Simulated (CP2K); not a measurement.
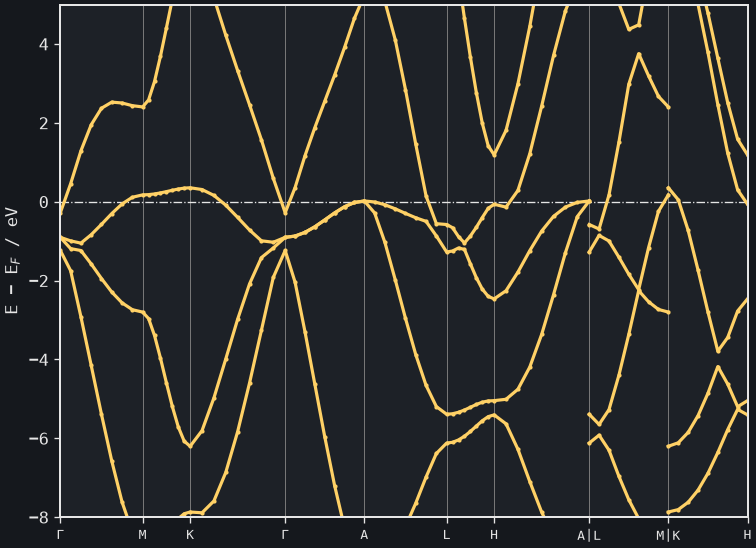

Band structure. Energies are counted from the Fermi level.

> What lattice type does the k path imply?

A hexagonal (primitive) lattice: the path Γ–M–K–Γ–A–L–H–A|L–M|K–H runs through the special points of its Brillouin zone.

Structure: GaN, space group P-6m2 (No. 187), 2 atoms in the cell; a = 2.981 Å, c = 2.683 Å (hexagonal axes).

Method: PBEsol, POTENTIAL_UZH Ga GTH-PBE-q13, N GTH-PBE-q5; TZVP-MOLOPT-PBE-GTH basis, no spin polarisation, no spin-orbit coupling, 10×10×10 k mesh, Fermi-Dirac smearing of 0.05 eV (CP2K).

> Metal, semiconductor or insulator?

A metal: bands cross the Fermi level along this path.

The potentials were made for another functional. The basis of atomic orbitals isn't converged, which shifts gaps and empty levels. The k mesh is thin for a metal, so its Fermi level is uncertain. The cell is at −3 GPa in this functional and basis. The usual form of GaN is wurtzite. Bands are joined in order of energy, so crossings between the computed points show as kinks or gaps.

Time and hardware: the PBEsol band structure behind this (2 atoms in its input) took 2.5 min of wall time on one thread of Arm Neoverse V1. Launch command: `OMP_NUM_THREADS=1 cp2k.psmp -i gan_bands.inp -o gan_bands.out`. The host was shared with other jobs, which can slow a run.
